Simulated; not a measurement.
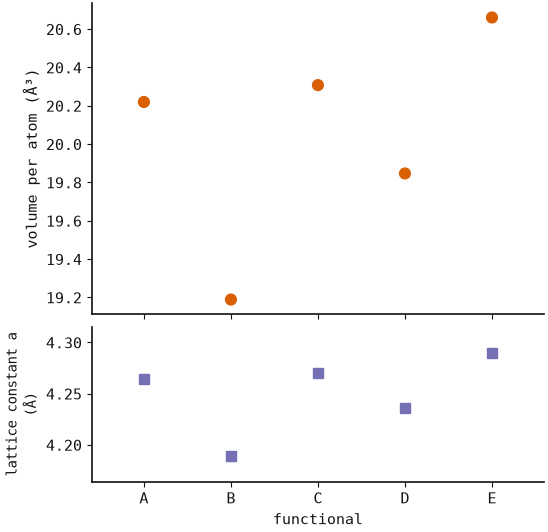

The figure shows the volume per atom by functional, with the lattice constant a below, for SrO. The labels are replaced by letters. In alphabetical order the cases are: HSE06; LDA; PBE; PBEsol; r2SCAN.

Method: relaxed lattice of one prototype by several density functionals, zero stress, symmetry kept, spin-unpolarised plane waves.

- prototype: h-MgO (five-fold)
- atoms in cell: 4
- periodic directions: 3

> Which letter stands for which functional?

A: HSE06 (20.2 Å³); B: LDA (19.2 Å³); C: r2SCAN (20.3 Å³); D: PBEsol (19.8 Å³); E: PBE (20.7 Å³).

Cost: 5 timed runs behind this (inputs of 4 atoms) needed 7.8 s to 3.1 min of wall time each (median 14 s), on 2 threads of Intel Xeon at 2.7 GHz. The hosts were shared, so the times are rough. The program was a development build.
